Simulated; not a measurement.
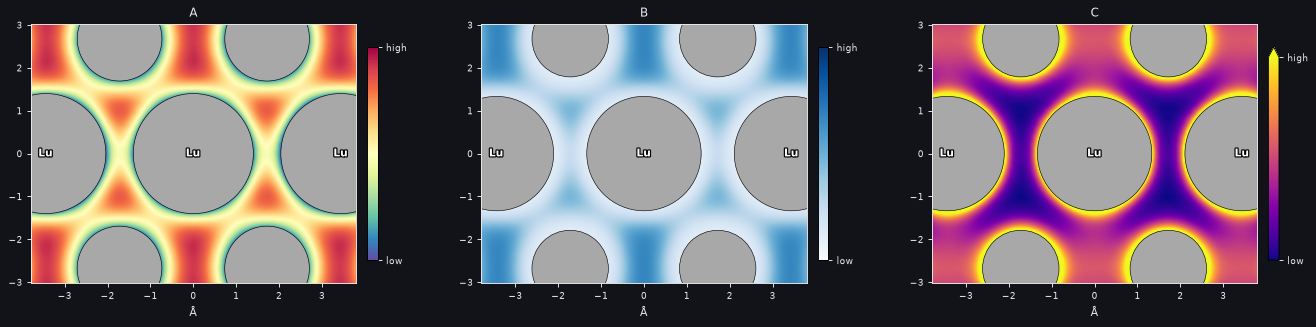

Lu: 3 fields on the (100) plane of the conventional cell, with unlabelled colour scales. Grey discs cover the atomic cores.

Space group P6₃/mmc (the run itself found C2/c); set up as Lu, beta-Sn type; a generated structure, not necessarily the stable one; changed on purpose from its base cell (volume × 0.92); computed pressure about 4 GPa in this cell.

The calculation used DFT, BLYP, plane waves (420 eV) with PAW, scalar-relativistic.

Q: The panels show electron localisation function, electrostatic potential energy of an electron and valence pseudo-density in some order. Assign them.

A: Panel A: electrostatic potential energy of an electron (low next to the atoms, rising into the space between them). Panel B: electron localisation function. Panel C: valence pseudo-density. From the grid: Lu–Lu (3.44 Å): ρ is about 0.12 e/Å³ halfway; the ELF is about 0.25 at the midpoint (no localised pair shows between them).

Run time: the BLYP equation of state behind this (2 atoms in its input) needed 19 s of wall time on 2 threads (processor not recorded). The program was a development build.
